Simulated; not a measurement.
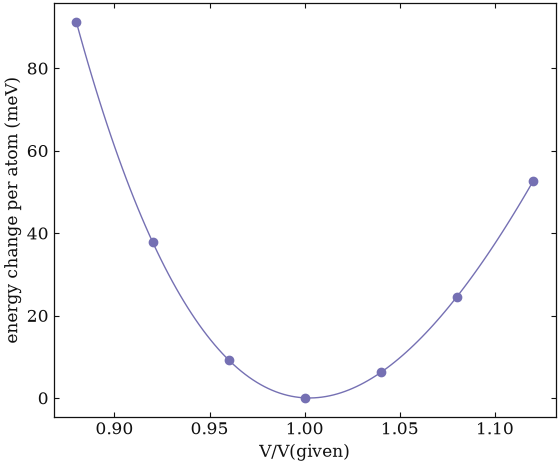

The plot gives the computed energy change per atom against V/V(given).

How it was computed, with an electronic-structure code: plane-wave DFT, scalar-relativistic PAW made under PBE with cores redone for the functional, no dispersion; the given relaxed cell is scaled uniformly, energy at zero smearing counts from the unscaled cell, pressure at the given Fermi-Dirac smearing is positive in compression. Level: LDA, no spin polarisation.

> For which of these solids was it computed?
A. Sr, P6_3/mmc (No. 194), 48.9 Å³/atom
B. K, P6/mmm (No. 191), 64.7 Å³/atom
C. Pb, P6_3/mmc (No. 194), 28.9 Å³/atom

C, Pb: energy change per atom from 0.00 meV to 91.14 meV, V0 29.02 Å³/atom, B0 52.3 GPa. The others give: K, energy change per atom from 0.00 meV to 14.88 meV, V0 64.56 Å³/atom, B0 4.38 GPa; Sr, energy change per atom from 0.00 meV to 32.38 meV, V0 48.66 Å³/atom, B0 13.5 GPa.

Run times: 21 timed runs behind this (inputs of 3 to 4 atoms) took 2.4 to 14 s of wall time each (median 3.9 s), on 2 threads of Arm Neoverse N1 or Arm Neoverse V2 (where recorded). Some hosts were shared, and the program was a development build.
